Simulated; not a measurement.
A series of calculations on C₂H₃O₂

Part 1: Relaxation

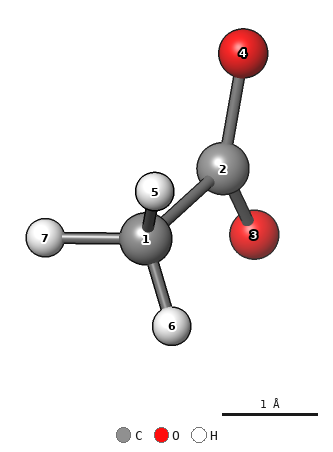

This is the input geometry for a constrained relaxation of C$_{2}$H$_{3}$O$_{2}$ (charge −1). Style: ball-and-stick. Shown from a free direction.

The calculation used RKS PBE0-D4/def2-TZVPD.

Input
```yaml
crystal:
  periodic: [false, false, false]
  atoms:
    - {symbol: C, position_ang: [-0.330922, 0.543707, -0.162517]}
    - {symbol: C, position_ang: [0.477776, -0.726735, 0.207016]}
    - {symbol: O, position_ang: [0.854513, -0.795457, 1.396377]}
    - {symbol: O, position_ang: [0.642119, -1.552776, -0.715750]}
    - {symbol: H, position_ang: [-0.276312, 0.751403, -1.234251]}
    - {symbol: H, position_ang: [-0.026705, 1.303510, 0.343047]}
    - {symbol: H, position_ang: [-1.382011, 0.372570, 0.097026]}
basis:
  gaussian: {orbitals: def2-TZVPD}
total_charge: -1
hamiltonian: {xc: pbe0, dispersion: d4}
relax: {f_tol: 0.005, max_steps: 200, constraints: [{distance: [0, 5]}]}
```

Question: What does the optimiser find from here?

Answer: The energy falls by 0.14 kcal/mol in 23 accepted moves (30 points after the start). The largest force component goes from 0.16 to 0.005 eV/Å. The line search rejected the trial steps at points 6, 8, 9, 15, 16, 23, 24 of the run, counted from 0. The forces were under the threshold at step 13 (counted from 0), but the run went on from there. The atom that moves furthest after the best rigid fit is O3 (0.36 Å). Largest moves by element: O 0.36 Å, H 0.30 Å, C 0.03 Å. Among the angles between lasting bonds that change: H6–C1–H7 107.6° → 110.6°, C2–C1–H5 111.3° → 108.8°. Among other motions, groups turn about C1–C2 by about 35°.

Step by step:

| step | E − E(0), kcal/mol | largest force component, eV/Å | note |
| --- | --- | --- | --- |
| 0 | 0.00 | 0.1554 |  |
| 1 | -0.03 | 0.1784 |  |
| 2 | -0.07 | 0.0520 |  |
| 3 | -0.07 | 0.0204 |  |
| 4 | -0.09 | 0.0491 |  |
| 5 | -0.10 | 0.0051 |  |
| 6 | -0.03 | 0.4937 | rejected |
| 7 | -0.11 | 0.0215 |  |
| 8 | -0.06 | 0.3219 | rejected |
| 9 | -0.07 | 0.1993 | rejected |
| 10 | -0.12 | 0.0107 |  |
| 11 | -0.12 | 0.0899 |  |
| 12 | -0.13 | 0.0645 |  |
| 13 | -0.13 | 0.0020 |  |
| 14 | -0.14 | 0.0303 |  |
| 15 | -0.12 | 0.1783 | rejected |
| 16 | -0.11 | 0.1374 | rejected |
| 17 | -0.14 | 0.0097 |  |
| 18 | -0.14 | 0.0030 |  |
| 19 | -0.14 | 0.0746 |  |
| 21 | -0.14 | 0.0166 |  |
| 22 | -0.14 | 0.0192 |  |
| 23 | -0.04 | 0.3781 | rejected |
| 24 | -0.14 | 0.0192 | rejected |
| 25 | -0.14 | 0.0124 |  |
| 26 | -0.14 | 0.0005 |  |
| 27 | -0.14 | 0.0103 |  |
| 28 | -0.14 | 0.0132 |  |
| 29 | -0.14 | 0.0070 |  |
| 30 | -0.14 | 0.0050 |  |

The structure at the end:

```xyz
7

C    -0.3460    0.5474   -0.1358
C     0.4706   -0.7254    0.2128
O     1.1595   -0.6563    1.2543
O     0.3505   -1.6806   -0.5831
H    -0.0672    0.8816   -1.1414
H    -0.2010    1.2479    0.5075
H    -1.4080    0.2816   -0.1834
```

The end point in the same view:

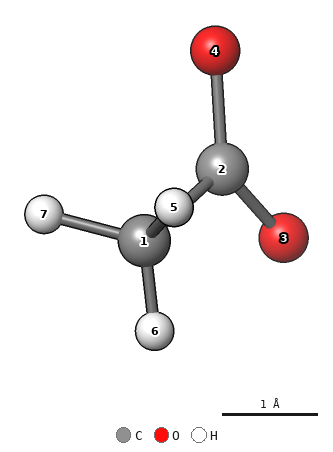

Part 2: Relaxation

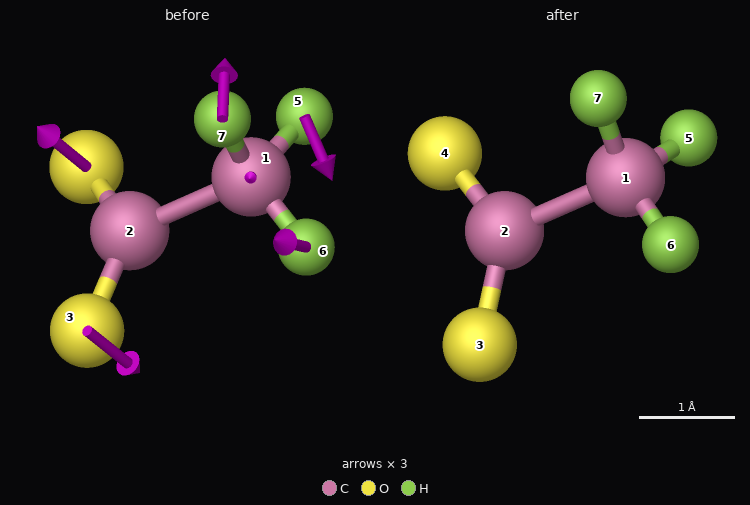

The structure of C2H3O2 (charge −1) before (left) and after (right) a constrained relaxation, at one scale. The purple arrows give the displacements, 3 times their true length.

Style: ball-and-stick. Shown from a free direction.

Computed with RKS PBE0-D4/def2-TZVPD. Settings: held fixed: the distance between atoms 1 (C) and 6 (H), counting from 1; force threshold 0.005 eV/Å; at most 200 steps.

> Summarise the run.

The atom that moves furthest after the best rigid fit is O3 (0.35 Å). By element the largest moves are O 0.35 Å, H 0.28 Å, C 0.03 Å. Bond angles that change, for instance: H6–C1–H7 107.6° → 110.2°, C2–C1–H5 111.3° → 109.1°. Among other motions, groups turn about C1–C2 by about 30°. The energy falls by 0.004 eV in 25 accepted moves (34 points after the start). Largest force component: 0.11 eV/Å at the start, 0.0047 eV/Å at the end. The line search rejected the trial steps at points 6, 8, 9, 12, 19, 20, 29, 32 and more of the run, counted from 0. The forces were under the threshold at step 17 (counted from 0), but the run went on from there. The run took roughly 3 core-minutes on a shared host.

Part 3: Scan

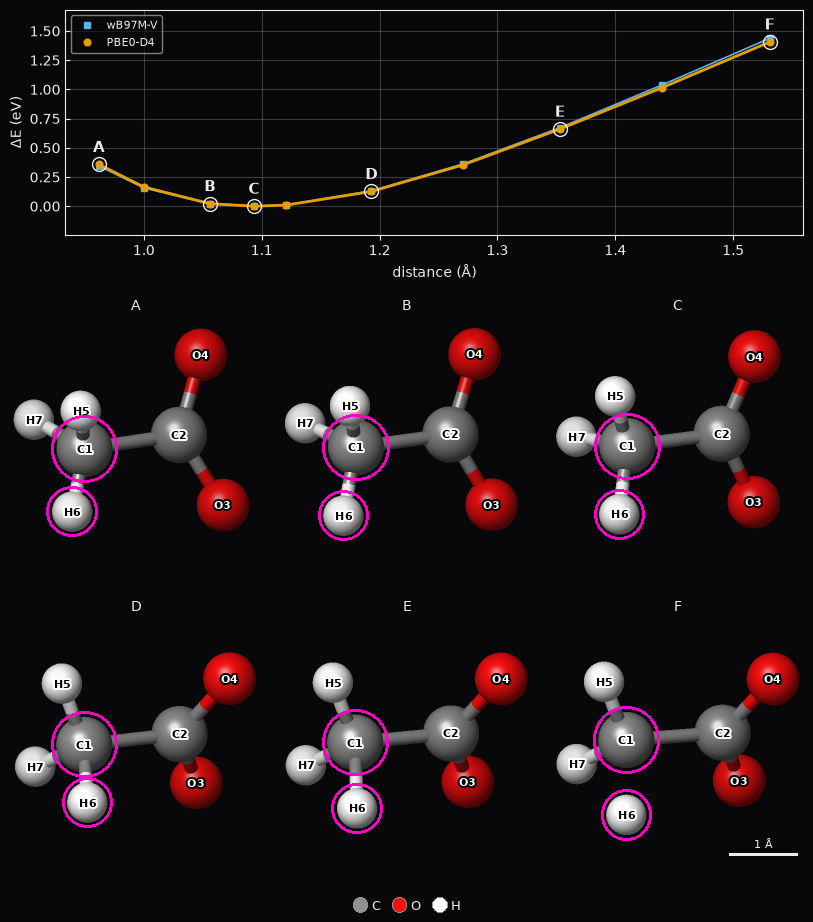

A scan of C2H3O2 (charge −1): the C1–H6 distance is varied, with all other coordinates relaxed. The lettered frames are marked on the plot, at the values of PBE0-D4. The picture is a ball-and-stick view, seen at a tilt. The ringed atoms are those of the scanned coordinate.

Levels of theory: PBE0-D4, wB97M-V (def2-TZVPPD), on geometries relaxed under the constraint at PBE0-D4/def2-TZVPD. Energies are counted from the PBE0-D4/def2-TZVPD minimum geometry at the same level.

Describe the profile.

With PBE0-D4: of the computed points the lowest is at the distance 1.093 Å, 0.000 eV. The curvature at the lowest point is about 32 eV/Å² (5.1 mdyn/Å). The well is steeper on the short side, as for any bond. At 1.531 Å the levels give PBE0-D4 1.406 eV, wB97M-V 1.438 eV.

The computed points:

Energies in eV.

| distance (Å) | PBE0-D4 | wB97M-V |
| --- | --- | --- |
| 0.962 | 0.357 | 0.345 |
| 1.000 | 0.165 | 0.157 |
| 1.056 | 0.023 | 0.020 |
| 1.093 | 0.000 | 0.000 |
| 1.121 | 0.010 | 0.012 |
| 1.193 | 0.126 | 0.131 |
| 1.271 | 0.354 | 0.362 |
| 1.353 | 0.660 | 0.673 |
| 1.440 | 1.016 | 1.039 |
| 1.531 | 1.406 | 1.438 |
